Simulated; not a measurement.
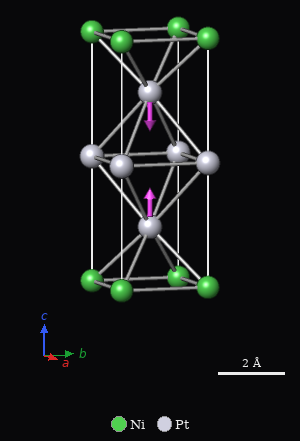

One vibrational mode of solid NiPt₃ (a generated structure) at the zone centre. Displacements are drawn as pink arrows; their common scale and sign are arbitrary. The picture is a ball-and-stick view of the cell of the calculation, seen slightly off an axis.

Level of theory: DFT PBE, scalar-relativistic, plane waves, PAW. Set-up: plane-wave cutoff 420 eV; k-point mesh 16 × 16 × 6; occupations gaussian; smearing width 0.2 eV; collinear spin.

The frequencies depend somewhat on the k-mesh and the smearing.

Question: What mode is this, and where does it lie in the spectrum?

Answer: This is the A₁g mode at 128 cm⁻¹, optical level 3 of 6, counted from below, Raman-active by symmetry. The Ni and Pt (1b) atoms stay at rest; all motion is along c; atoms of one kind move against one another, with no net shift of their sublattice.

Time and hardware: the PBE phonon run behind this took 18 min (wall time) on one thread of AMD EPYC 9R45 (Zen 5), with a peak memory of 2 GiB. The host was shared, and the program was a development build.
